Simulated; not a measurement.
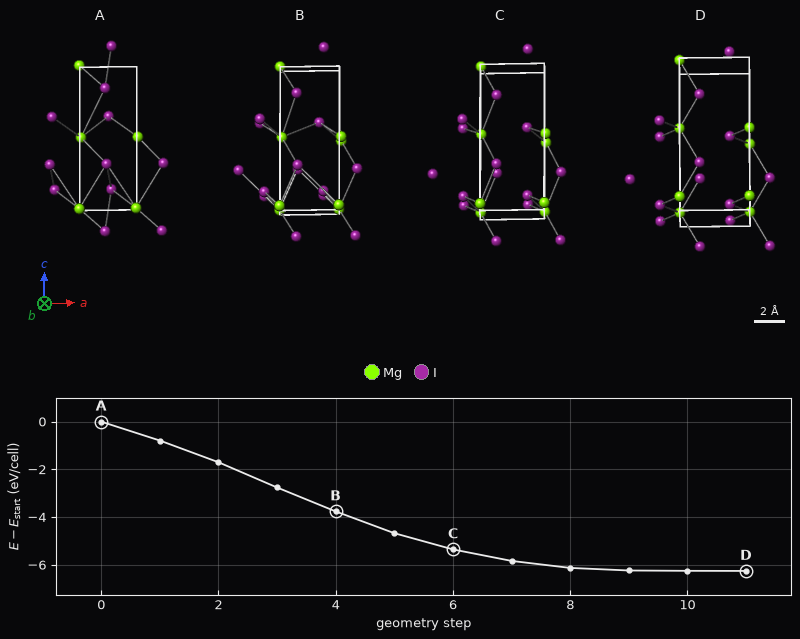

Frames of a relaxation of a crystal of MgI2 (a generated structure, set up in P1) (coarse preliminary run), marked on the history of the run. Style: ball-and-stick. Shown: the cell of the calculation, along the b axis.

Computed with DFT PBE, scalar-relativistic, plane waves, PAW.

The input:
```yaml
crystal:
  lattice:
    - [-0.0406659193, 0.0200621423, -3.8714961645]
    - [2.8489365659, -4.8609240949, 0.0549658714]
    - [-8.4905942703, -4.828468114, -0.0635914694]
  atoms:
    - { symbol: Mg, position: [0.022176454, 0.4878604544, 0.5091604877] }
    - { symbol: Mg, position: [-0.0078867579, 0.9917668102, 0.0126179895] }
    - { symbol: I, position: [0.5091304346, -0.0234513508, 0.6558460928] }
    - { symbol: I, position: [0.5579817192, 0.4905087769, 0.1460850421] }
    - { symbol: I, position: [0.4462267029, 0.5189315707, 0.8527847722] }
    - { symbol: I, position: [0.4723714471, 0.0343837386, 0.3235056158] }
basis:
  ecutwfc: 420
kpoints:
  mp_grid: { grid: [6, 4, 2] }
hamiltonian:
  xc: pbe
scf:
  occupations: { method: gaussian, width: 0.2 }
  lower_state_search: "off"
output:
  forces: true
  stress: true
  eigenvalues: true
relax:
  adjacent_minimum: "off"
  f_tol: 0.025
  max_steps: 60
  cell: { stress_tol: 0.25 }
```

Run as
```bash
dft run input.yaml --threads 1 --pin off --max-ram 2048MiB --backend cpu --events-out ev --progress --plain --runs-dir out
```

Question: Describe the path.

Answer: The run was cut off at its time limit before it had confirmed the relaxation, so the last structure need not be the relaxed one. I3 moves most relative to the cell: 1.21 Å along [3 −1 −1]. Largest moves by element: I 1.21 Å, Mg 0.98 Å. Cell: a 3.872 → 4.769 Å (+23.2 %), b 5.635 → 4.834 Å (−14.2 %), c 9.768 → 10.597 Å (+8.5 %), α 90.8° → 114.4°, β 89.3° → 89.4°, γ 91.1° → 90.5°. Volume +4.4 %. Near-neighbour distances that change, for instance: I4–I5 2.910 → 3.927 Å, Mg1–I3 3.756 → 2.774 Å, Mg1–I3 (another image) 3.690 → 2.769 Å, Mg1–I6 3.581 → 2.773 Å. The space group stays P1 (No. 1). Over 11 geometry steps the energy falls by 6.256 eV per cell of the calculation. Largest force component: 0.92 eV/Å at the start, 0.0025 eV/Å at the end. Pressure: 1.15 GPa at the start and 0.05 GPa at the end. Cost: 6.4 min on 1 thread of Arm Neoverse V1 (shared host), peak memory 0.52 GiB. From step 0 to 4: I atoms move most (0.73 Å), volume −3.9 %, energy −3.762 eV per cell of the calculation. From step 4 to 6: I3 moves most (0.33 Å), volume +0.6 %, energy −1.591 eV per cell of the calculation. From step 6 to 11: Mg and I atoms move most (0.51 Å), volume +8.0 %, energy −0.902 eV per cell of the calculation.

| step | E − E(0), meV/atom | largest force component, eV/Å | pressure, GPa | volume, Å³/atom |
| --- | --- | --- | --- | --- |
| 0 | 0.00 | 0.9171 | 1.15 | 35.502 |
| 1 | -131.93 | 1.1954 | -0.34 | 35.915 |
| 2 | -283.49 | 1.0796 | -1.04 | 35.620 |
| 3 | -459.80 | 0.9362 | -1.15 | 34.970 |
| 4 | -627.04 | 0.7467 | -0.32 | 34.111 |
| 5 | -778.96 | 0.5139 | 0.76 | 34.128 |
| 6 | -892.25 | 0.4341 | 2.30 | 34.331 |
| 7 | -972.60 | 0.4002 | 1.46 | 35.788 |
| 8 | -1021.50 | 0.2626 | 0.00 | 37.304 |
| 9 | -1039.51 | 0.0640 | -0.03 | 37.191 |
| 10 | -1041.85 | 0.0191 | -0.09 | 37.163 |
| 11 | -1042.62 | 0.0025 | 0.05 | 37.063 |
